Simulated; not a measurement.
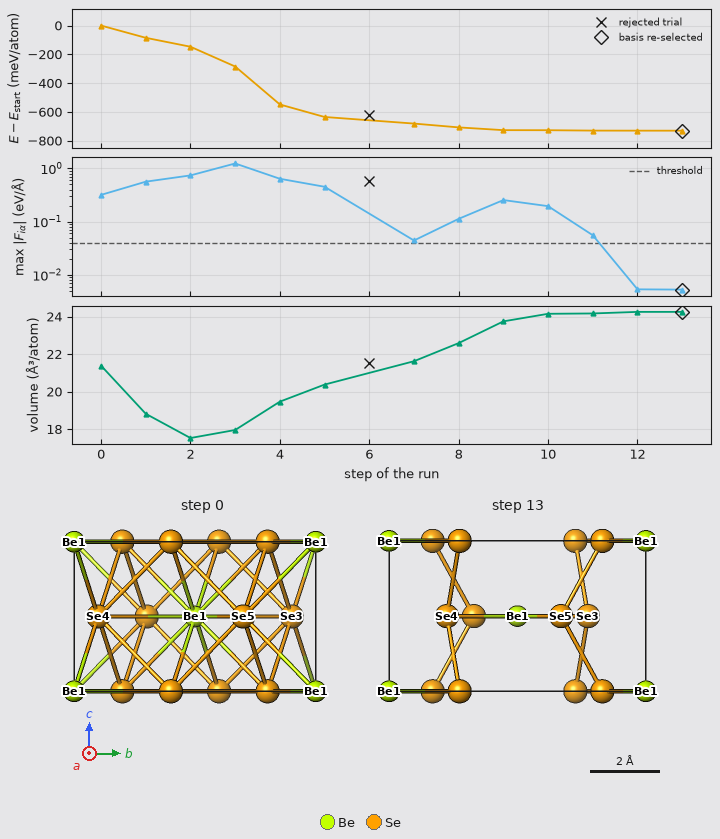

First and last geometry of a relaxation of crystalline BeSe4 (a generated structure, set up in I4/m) (coarse preliminary run), with the history of the run. Style: ball-and-stick. Shown: the conventional cell (2 times the calculation's cell), along the a axis. Lengths and directions refer to the drawn axes.

Level of theory: DFT PBE, scalar-relativistic, plane waves, PAW. (plane-wave cutoff 420 eV; k-point mesh 6 × 6 × 6; occupations gaussian; smearing width 0.1 eV; no spin polarisation; cell and atoms relaxed; force threshold 0.04 eV/Å; at most 70 steps)

> Did the run converge, and what did it change?

It converged. The largest moves relative to the cell, 0.96 Å, are those of Se atoms. Be stays in place. Cell: a = b 7.018 → 7.454 Å (+6.2 %), c 4.341 → 4.365 Å (+0.5 %). Volume +13.4 %. Among the contacts that change: Se–Se 3.141 → 4.214 Å, Be–Se 3.140 → 2.408 Å, Se–Se 3.109 → 2.516 Å, Be–Se 3.106 → 3.694 Å. The space group stays I4/m (No. 87). After 11 accepted moves (13 points after the start) the energy has fallen by 730 meV per atom. The largest force component goes from 0.32 to 0.0053 eV/Å. The pressure goes from −6.42 to 0.08 GPa. The line search rejected the trial step at point 6 of the run, counted from 0. The SCF was repeated once at an unchanged geometry on a basis and grid sized afresh for the cell, which shifted the energy by 0.2 meV per atom at most.

The PBE cell relaxation behind this (5 atoms in its input) took 3.8 min of wall time on one thread of Arm Neoverse N1, with a peak memory of 0.46 GiB. Command: `dft run input.yaml --threads 1 --pin off --max-ram 2560MiB --backend cpu --events-out ev --progress --plain --runs-dir out`. The host was shared, and the program was a development build.
